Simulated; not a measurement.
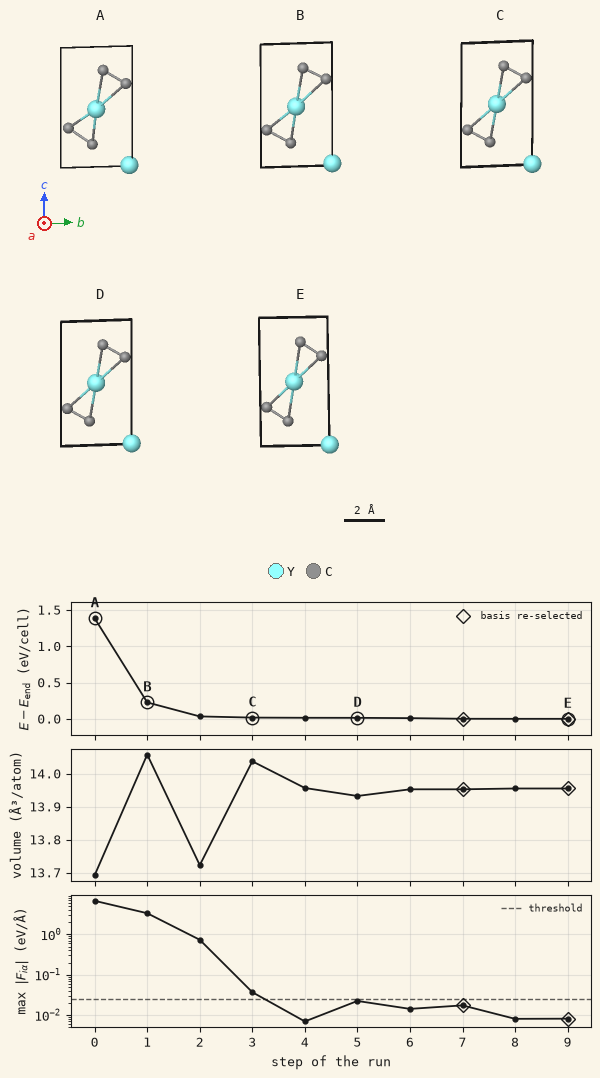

Frames of a relaxation of a crystal of YC2 (a generated structure, set up in P1) (coarse preliminary run), marked on the history of the run. The picture is a ball-and-stick view of the cell of the calculation, seen along the a axis.

The calculation used DFT PBE, scalar-relativistic, plane waves, PAW. Set-up: plane-wave cutoff 420 eV; k-point mesh 6 × 6 × 6; occupations gaussian; smearing width 0.2 eV; no spin polarisation; cell and atoms relaxed; force threshold 0.025 eV/Å; at most 60 steps.

Question: Describe the path.

Answer: The atom that moves furthest relative to the cell is a Y atom (0.21 Å roughly along [2 3 −1]). Largest moves by element: Y 0.21 Å, C 0.18 Å. The drawn cell changes as follows: a 3.648 → 3.672 Å (+0.7 %), b 4.070 → 3.940 Å (−3.2 %), c 6.352 → 6.795 Å (+7.0 %), α 82.3° → 83.2°, β 75.2° → 74.4°, γ 64.4° → 62.2°; the volume changes by +1.9 %. Near-neighbour distances that change, for instance: C–Y 2.458 → 2.730 Å, C–Y 2.183 → 2.447 Å, C–Y 2.891 → 2.636 Å, C–Y 2.498 → 2.730 Å. Bond angles that change, for instance: Y–C–Y 114.6° → 101.5°, Y–C–Y 93.7° → 106.5°, Y–C–Y 113.6° → 101.5°. The space group (tolerance 0.01 Å) goes from P1 (No. 1) to C2/m (No. 12). The energy falls by 1.384 eV per cell of the calculation in 7 accepted moves (9 points after the start). Largest force component: 6.8 eV/Å at the start, 0.0081 eV/Å at the end. The pressure goes from −0.94 to 0.04 GPa. The SCF was repeated twice at an unchanged geometry on a basis and grid sized afresh for the cell, which shifted the energy by 8.7 meV per cell of the calculation at most. Cost: 7.7 min on 1 thread of Intel(R) Xeon(R) Processor @ 2.50GHz (Skylake/Cascade Lake), on a shared host, peak memory 0.5 GiB. Energy changes below include the shifts from bases selected anew. From step 0 to 1: a C atom moves most (0.20 Å), volume +2.7 %, energy −1.158 eV per cell of the calculation. From step 1 to 3: a Y atom moves most (0.10 Å), volume −0.1 %, energy −0.209 eV per cell of the calculation. From step 3 to 5: volume −0.7 %, energy −3.3 meV per cell of the calculation. From step 5 to 9: C atoms move most (0.02 Å), volume +0.2 %, energy −13.6 meV per cell of the calculation.
